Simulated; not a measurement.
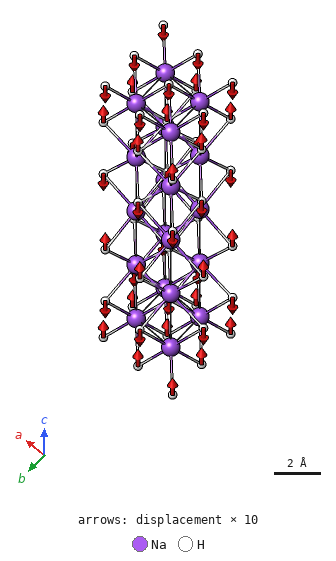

A relaxation of crystalline NaH (a generated structure, set up in P6_3/mmc) (coarse preliminary run). The starting structure is drawn; red arrows show the displacements (the part carried along by the change of the cell is left out), 10 times their true length.

A ball-and-stick model of the cell of the calculation, seen from a free direction.

Theory: DFT PBE, scalar-relativistic, plane waves, PAW.

The input:
```yaml
crystal:
  lattice:
    - [2.77664527, 0.0, 0.0]
    - [-1.38832263, 2.40464534, 0.0]
    - [0.0, 0.0, 11.10692056]
  atoms:
    - { symbol: Na, position: [0.0, 0.0, 0.25] }
    - { symbol: Na, position: [0.0, 0.0, 0.75] }
    - { symbol: Na, position: [0.0, 0.0, 0.5] }
    - { symbol: Na, position: [0.0, 0.0, 0.0] }
    - { symbol: H, position: [0.33333333, 0.66666667, 0.36985305] }
    - { symbol: H, position: [0.66666667, 0.33333333, 0.63014695] }
    - { symbol: H, position: [0.66666667, 0.33333333, 0.86985305] }
    - { symbol: H, position: [0.33333333, 0.66666667, 0.13014695] }
basis:
  ecutwfc: 420
kpoints:
  mp_grid: { grid: [6, 6, 2] }
hamiltonian:
  xc: pbe
scf:
  occupations: { method: gaussian, width: 0.1 }
  lower_state_search: "off"
output:
  forces: true
  stress: true
  eigenvalues: true
relax:
  adjacent_minimum: "off"
  f_tol: 0.04
  max_steps: 70
  cell: { stress_tol: 0.4 }
```

Run as
```bash
dft run input.yaml --threads 1 --pin off --max-ram 2560MiB --backend cpu --events-out ev --progress --plain --runs-dir out
```

Q: Which element moves most?

A: Hydrogen: up to 0.091 Å, against 0.000 Å for sodium.

Q: Describe the change and its energy.

A: The largest moves relative to the cell, 0.091 Å, are those of H5, H6, H7 and H8. H5 goes along +c. Na stays in place. The volume changes by +54.3 %, with a = b 2.777 → 3.327 Å (+19.8 %), c 11.107 → 11.930 Å (+7.4 %). Near-neighbour distances that change, for instance: Na1–Na1 2.777 → 3.327 Å, Na1–H5 2.084 → 2.450 Å, Na3–H5 2.159 → 2.414 Å, Na1–Na3 2.777 → 2.983 Å. Bond angles that change, for instance: H5–Na3–H6 99.9° → 92.9°, Na3–H6–Na3 80.1° → 87.1°, H5–Na3–H5 80.1° → 87.1°. The space group stays P6_3/mmc (No. 194). After 6 accepted moves (8 points after the start) the energy has fallen by 265 meV per atom. The largest force component goes from 0.44 to 0.0012 eV/Å. Pressure: 20.90 GPa at the start and 0.02 GPa at the end. The SCF was repeated twice at an unchanged geometry on a basis and grid sized afresh for the cell, which shifted the energy by 13.6 meV per atom at most. The run took 15 s on 1 thread of Arm Neoverse V1, on a shared host, peak memory 0.34 GiB.
